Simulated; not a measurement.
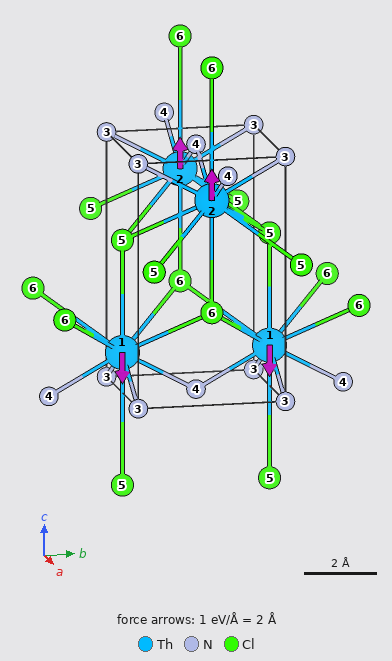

A changed version of solid ThNCl (built on the PbFCl type), with the computed forces as purple arrows. Besides, the cell is strained by +3.0 % along b and none across it (volume +3.0 %). A ball-and-stick model of the cell of the calculation, seen slightly off an axis.

Level of theory: DFT r2SCAN, scalar-relativistic, plane waves, PAW. (plane-wave cutoff 500 eV; k-point mesh 6 × 6 × 4; occupations gaussian; smearing width 0.05 eV; no spin polarisation)

### Describe the distortion and the response.

The atoms keep their fractional coordinates. No relaxation follows. Energy change: +10.9 meV per atom. The pressure goes from 0.0 to −3.6 GPa. The principal stresses (compression positive) are −2.4 GPa along a, −2.6 GPa along c, −5.8 GPa along b. The largest forces, 0.46 eV/Å, act on Th1 and Th2; on Th1 it points along −c. The gap on the k-mesh goes from 2.83 to 2.86 eV. Some distances before and after: N–Th 2.347 → 2.347 to 2.401 Å, Cl–Th 3.253 → 3.292 Å. The space group (tolerance 0.01 Å) goes from P4/nmm (No. 129) to Pmmn (No. 59).

Wall times with 6 atoms in the input: r2SCAN single point, 5.1 s; r2SCAN elastic-constant run, 2.3 min. They ran on 8 threads (processor not recorded). This isn't a like-for-like benchmark. The program was a development build.
